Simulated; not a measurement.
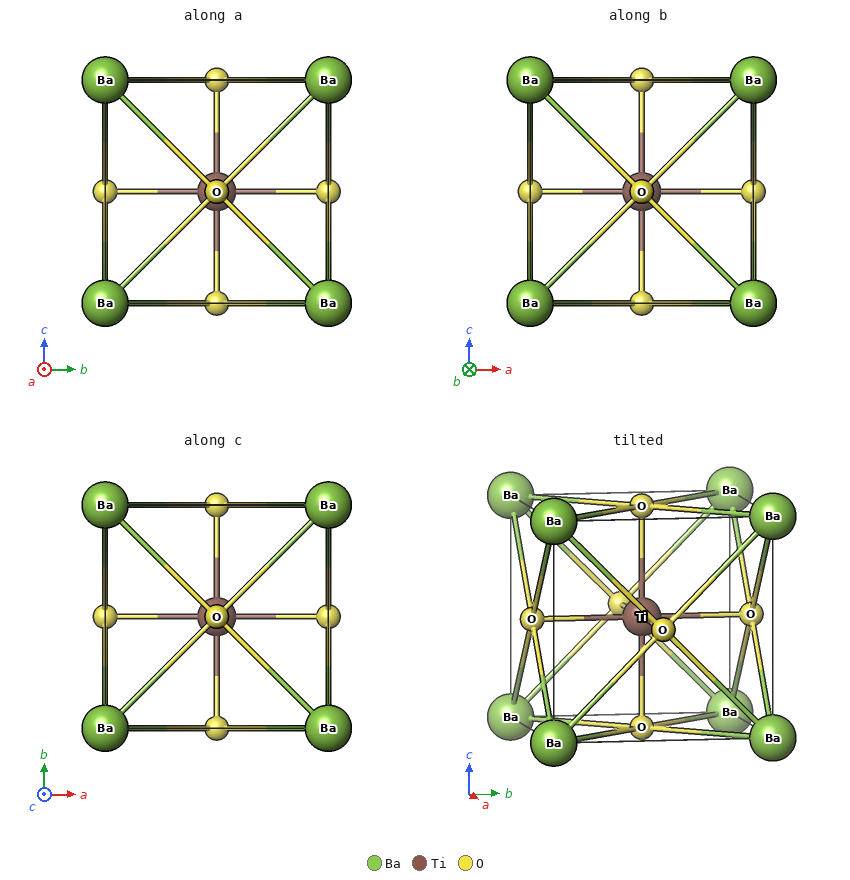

Ball-and-stick drawing of the structure, looking along the a axis, along the b axis, along the c axis and slightly off an axis. One conventional unit cell is framed, with atoms on its boundary repeated.

Lattice parameters: a = 4.0200 Å, b = 4.0200 Å, c = 4.0200 Å, α = 90.000°, β = 90.000°, γ = 90.000°.

### Transcribe the picture into a CIF in P1 with every atom of the cell.

```cif
data_structure
_symmetry_space_group_name_H-M 'P 1'
_symmetry_Int_Tables_number 1
_cell_length_a 4.0200
_cell_length_b 4.0200
_cell_length_c 4.0200
_cell_angle_alpha 90.000
_cell_angle_beta 90.000
_cell_angle_gamma 90.000
_cell_volume 64.96
loop_
_atom_site_label
_atom_site_type_symbol
_atom_site_fract_x
_atom_site_fract_y
_atom_site_fract_z
_atom_site_occupancy
Ba1 Ba 0.0000 0.0000 0.0000 1
Ti1 Ti 0.5000 0.5000 0.5000 1
O1 O 0.5000 0.5000 0.0000 1
O2 O 0.5000 0.0000 0.5000 1
O3 O 0.0000 0.5000 0.5000 1
```

Starting structure: a structure type filled with these elements by a generator (whether the compound takes this form wasn't checked). Earlier steps of the study, as a rule a relaxation of our own, may have changed the cell and positions, so they can lie some per cent off the listed ones. It went into a calculation with the program.

Time and hardware: the PBE phonon run behind this took 1.8 min (wall time) on 2 threads of virtual AMD Turin (Zen 5), with a peak memory of 1.5 GiB. Command: `dft run input.yaml --threads 2 --pin off --max-ram 6144MiB --backend cpu --events-out ev --progress --plain --runs-dir out`. The host was shared, so the time is rough. The program was a development build.
